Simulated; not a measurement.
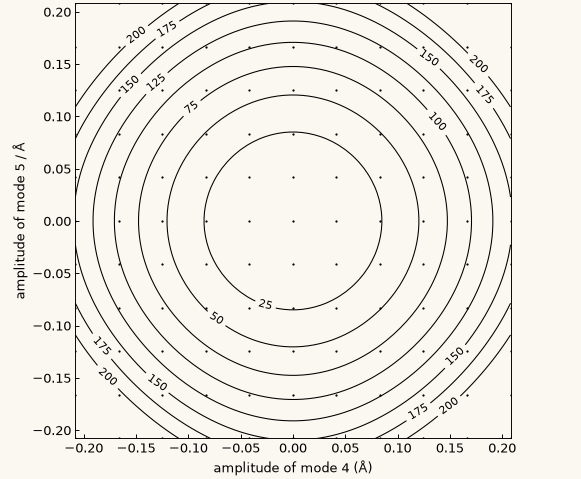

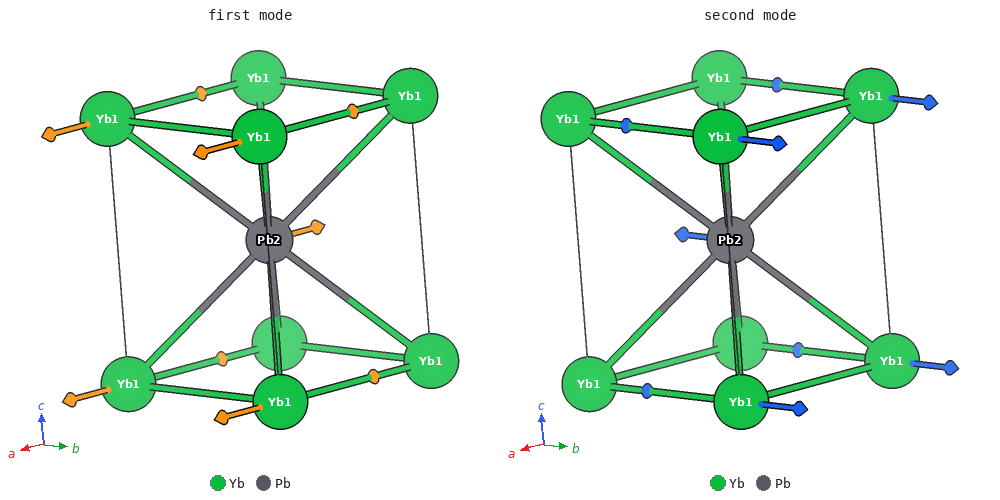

Energy landscape of YbPb (P4/mmm, No. 123; 2 atoms in the cell). The energy is mapped over two normal modes frozen in (zone-centre modes of the 2-atom cell of this scan). Coordinates scanned: (1) amplitude of mode 4 (77 cm⁻¹), largest displacement; (2) amplitude of mode 5 (77 cm⁻¹), largest displacement. Nothing is relaxed (the cell and all other modes fixed). The scan uses an 11 × 11 grid; 21 points were computed and 100 follow by symmetry. Points are written as (first, second). Energies are in meV per cell, from the lowest grid point. Method: DFT PBEsol, scalar-relativistic, plane waves, PAW. Settings: cutoff 420 eV, k-mesh 12×12×10 in the order of the run's cell vectors, gaussian smearing 0.15 eV, no spin polarisation.

In the figure: contour lines labelled in meV (none above 200), dots at the grid points. Between grid points the surface is interpolated. The second picture is the structure at the lowest point

What does the map say about the system?

Answer. The lowest grid point is at (0.000 Å, 0.000 Å). It is the only kind of minimum in the scanned range. The highest grid point, (−0.208 Å, −0.208 Å), lies 336 meV above the lowest.

Each point was launched as `dft run input.yaml --threads 2 --pin off --max-ram 5120MiB --backend cpu --events-out ev --progress --plain --runs-dir out`. Time for the 21 points that were run: 7.8 min on 2 threads of Arm Neoverse V2, with other jobs on the host.
